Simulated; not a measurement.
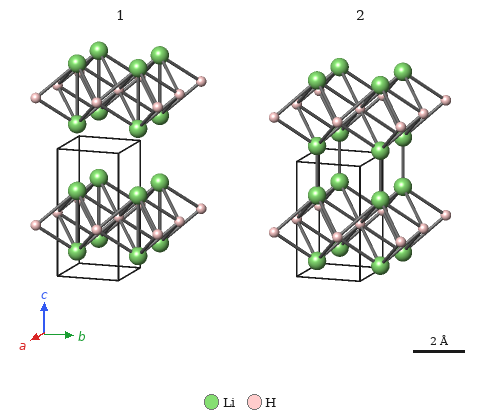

Two geometries of a crystal of Li₂H (a generated structure, set up in P4/mmm) (coarse preliminary run), drawn at one scale. One is the start of a relaxation, the other its converged end. The picture is a ball-and-stick view of the cell of the calculation, repeated 2 × 2 × 2 with one cell outlined, seen slightly off an axis.

These are results of an electronic-structure code, DFT PBE, scalar-relativistic, plane waves, PAW, not measurements. Settings: plane-wave cutoff 420 eV; k-point mesh 6 × 6 × 4; occupations gaussian; smearing width 0.1 eV; no spin polarisation; cell and atoms relaxed; force threshold 0.04 eV/Å; at most 70 steps.

Q: Which geometry has the lower energy?

A: Structure 1 is the relaxed one. The largest moves relative to the cell, 0.24 Å, are those of Li atoms. H stays in place. Cell: a = b 2.661 → 2.562 Å (−3.7 %), c 4.653 → 5.152 Å (+10.7 %). Volume +2.6 %. Among the contacts that change: Li–Li 1.998 → 2.701 Å, Li–Li 2.655 → 2.451 Å, H–Li 2.303 → 2.187 Å. Near contacts open: Li–Li (2.00 → 2.70 Å). The space group stays P4/mmm (No. 123). Over 4 accepted moves (5 points after the start) the energy falls by 199 meV per atom. Largest force component: 2.1 eV/Å at the start, 0.0093 eV/Å at the end. Pressure: 1.56 GPa at the start and 0.04 GPa at the end. The SCF was repeated once at an unchanged geometry on a basis and grid sized afresh for the cell, which shifted the energy by 0.3 meV per atom at most. The run took 1.8 s on 1 thread of AMD EPYC 9R45 96-Core Processor (Zen 5) (shared host), peak memory 0.34 GiB.

Limits of the set-up: the k-point mesh may be coarse for a cell with partly filled bands.
